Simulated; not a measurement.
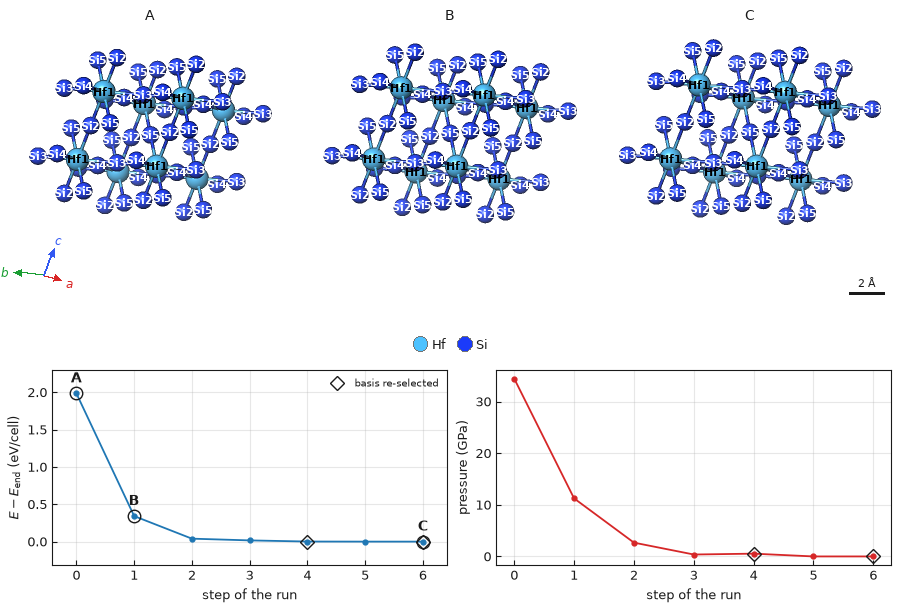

Frames of a relaxation of a crystal of HfSi4 (a generated structure, set up in Im-3m) (coarse preliminary run), marked on the history of the run. The picture is a ball-and-stick view of the cell of the calculation, seen from a free direction.

Level of theory: DFT PBE, scalar-relativistic, plane waves, PAW.

The input:
```yaml
crystal:
  lattice:
    - [-2.69899567, 2.69899567, 2.69899567]
    - [2.69899567, -2.69899567, 2.69899567]
    - [2.69899567, 2.69899567, -2.69899567]
  atoms:
    - { symbol: Hf, position: [0.0, 0.0, 0.0] }
    - { symbol: Si, position: [0.0, 0.0, 0.5] }
    - { symbol: Si, position: [0.0, 0.5, 0.0] }
    - { symbol: Si, position: [0.5, 0.0, 0.0] }
    - { symbol: Si, position: [0.5, 0.5, 0.5] }
basis:
  ecutwfc: 420
kpoints:
  mp_grid: { grid: [4, 4, 4] }
hamiltonian:
  xc: pbe
scf:
  occupations: { method: gaussian, width: 0.1 }
  lower_state_search: "off"
output:
  forces: true
  stress: true
  eigenvalues: true
relax:
  adjacent_minimum: "off"
  f_tol: 0.04
  max_steps: 70
  cell: { stress_tol: 0.4 }
```

Run as
```bash
dft run input.yaml --threads 1 --pin off --max-ram 2560MiB --backend cpu --events-out ev --progress --plain --runs-dir out
```

Question: What happens along the run?

Answer: The atoms keep their places relative to the cell (all moves are under 0.005 Å). The volume changes by +28.7 %, with a = b = c 4.675 → 5.084 Å (+8.8 %). Among the contacts that change: Hf1–Si2 2.337 → 2.542 Å. The space group stays Im-3m (No. 229). The energy falls by 1.985 eV per cell of the calculation in 4 accepted moves (6 points after the start). All forces vanish by symmetry, so only the cell relaxes. The pressure goes from 34.44 to 0.01 GPa. At 2 points the geometry stayed and the basis and grid were re-selected for the new cell (energy shift of 15.3 meV per cell of the calculation at most each time). Energy changes below include the shifts from bases selected anew. From step 0 to 1: volume +15.3 %, energy −1.643 eV per cell of the calculation. From step 1 to 6: volume +11.5 %, energy −0.342 eV per cell of the calculation.

| step | E − E(0), meV/atom | pressure, GPa | volume, Å³/atom | note |
| --- | --- | --- | --- | --- |
| 0 | 0.00 | 34.44 | 15.729 |  |
| 1 | -328.51 | 11.25 | 18.143 |  |
| 2 | -389.00 | 2.68 | 19.600 |  |
| 3 | -393.65 | 0.38 | 20.105 |  |
| 4 | -396.71 | 0.55 | 20.105 | same geometry, new basis |
| 5 | -396.91 | 0.01 | 20.235 |  |
| 6 | -396.93 | 0.01 | 20.235 | same geometry, new basis |

Time and hardware: the PBE cell relaxation behind this (5 atoms in its input) took 31 s (wall time) on one thread of Intel Xeon at 2.5 GHz (Skylake/Cascade Lake), with a peak memory of 0.39 GiB. The host was shared, and the program was a development build.
